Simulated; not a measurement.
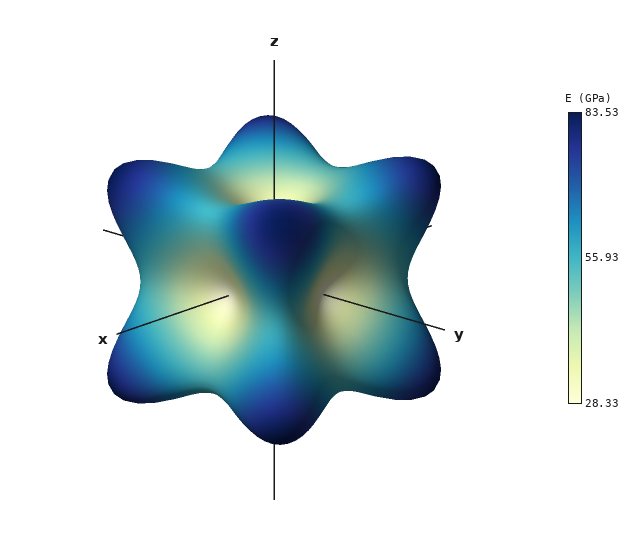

The plot gives the computed Young's modulus as a surface whose radius and colour give its value in each direction for LaN, space group F-43m (No. 216) (cell built by us, not taken from a database).

Starting cell:
```
CELL_PARAMETERS angstrom
0.00000 2.80646 2.80646
2.80646 0.00000 2.80646
2.80646 2.80646 0.00000
ATOMIC_POSITIONS crystal
La 0.00000 0.00000 0.00000
N 0.25000 0.25000 0.25000
```

How it was computed, with an electronic-structure code: plane-wave density functional theory, PAW datasets, Gaussian smearing 0.05 eV: elastic constants from the stress of strained cells with relaxed atoms, Voigt order in the Cartesian frame of the cell vectors, engineering shear strains. Level: PBE, no spin polarisation.

```json
{"setting": "PAW set", "value": "soft_2"}
{"setting": "wave cutoff", "value": "420 eV"}
{"setting": "k mesh", "value": "10×10×10"}
{"setting": "symmetry use", "value": "detected"}
```

### Between which limits does E lie over all directions?

Over all directions E runs from 28 to 84 GPa, a ratio of 2.9, a strong anisotropy.

### What is E along the Cartesian axes and along their diagonal?

E is 28 GPa along x, y and z alike, and 84 GPa along the body diagonal x + y + z.

Time and hardware: the PBE elastic-constant run behind this (2 atoms in its input) took 66 s of wall time on 2 threads of Arm Neoverse N1, with a peak memory of 0.43 GiB. Launch command: `dft run input.yaml --threads 2 --pin off --max-ram 2662MiB --backend cpu --events-out ev --progress --plain --runs-dir out`. The host was shared, so the time is rough. The program was a development build.
